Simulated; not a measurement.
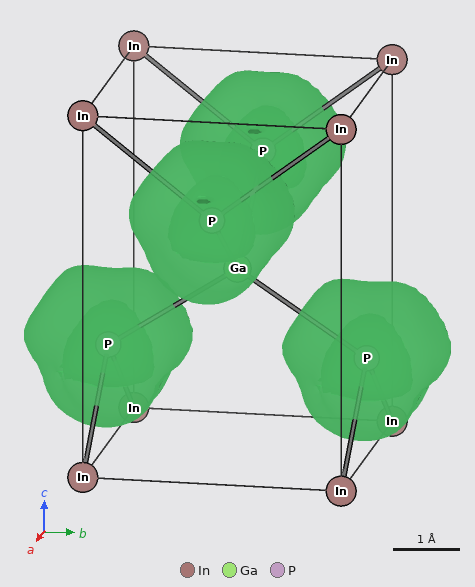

The picture shows: InGaP₂. Isosurface of the ELF at 0.7 (green), seen slightly off an axis. Only the valence region is drawn (cores and ρ < 0.01 e/Å³ removed). Sticks mark near contacts.

Space group P-4m2; a structure generated by program, which may or may not match a known phase.

All numbers below come from DFT PBE, scalar-relativistic, plane waves, PAW.

Core electrons are frozen (PAW), and the valence fields are smoothed inside the atomic spheres.

```
CELL_PARAMETERS angstrom
4.04244 0.00000 0.00000
0.00000 4.04244 0.00000
0.00000 0.00000 5.76632
ATOMIC_POSITIONS crystal
In 0.00000 0.00000 0.00000
Ga 0.50000 0.50000 0.50000
P 0.00000 0.50000 0.72917
P 0.50000 0.00000 0.27083
```

Q: What do the ELF domains correspond to?

A: The ELF exceeds this value in two regions on P in which the atom's valence shell and bonds are merged, counted in one cell of 4 atoms. Any copies at cell faces, edges or corners count once.

Values along the shortest contacts:
Ga–P (2.41 Å): the ELF peaks at about 0.90 in the valence shell of P, 0.9 Å from its nucleus, and is about 0.75 at the midpoint. In–P (2.55 Å): the ELF peaks at about 0.90 in the valence shell of P, 0.9 Å from its nucleus, and is about 0.55 at the midpoint.

Timing: the PBE single point behind this (4 atoms in its input) took 86 s (wall time) on one thread of Arm Neoverse V2, with a peak memory of 0.49 GiB. Command: `dft run input.yaml --threads 1 --pin off --max-ram 3072MiB --backend cpu --events-out ev --progress --plain --runs-dir out`. The host was shared, so the time is rough. The program was a development build.
